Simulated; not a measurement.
System: LiF.

Method: relaxed lattice of one prototype by several density functionals, zero stress, symmetry kept, spin-unpolarised plane waves.

prototype zincblende; atoms in cell 2; periodic directions 3.

Describe the result: the volume per atom by functional. The cases: PBEsol; r2SCAN; LDA; PBE; HSE06.

The least value, 9.295 Å³, is that of LDA, and the largest, 10.387 Å³, that of PBE.

| functional | volume per atom (Å³) | lattice constant a (Å) |
| --- | --- | --- |
| PBEsol | 10.018 | 4.311 |
| r2SCAN | 9.864 | 4.289 |
| LDA | 9.295 | 4.205 |
| PBE | 10.387 | 4.364 |
| HSE06 | 10.008 | 4.310 |

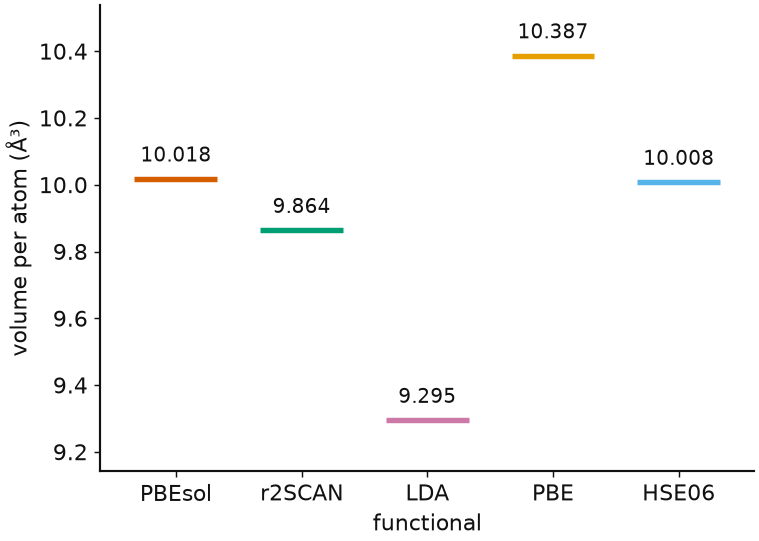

Run times: 5 timed runs behind this (inputs of 2 atoms) took 3.6 to 27 s of wall time each (median 6.9 s), on 2 threads (processor not recorded). The program was a development build.
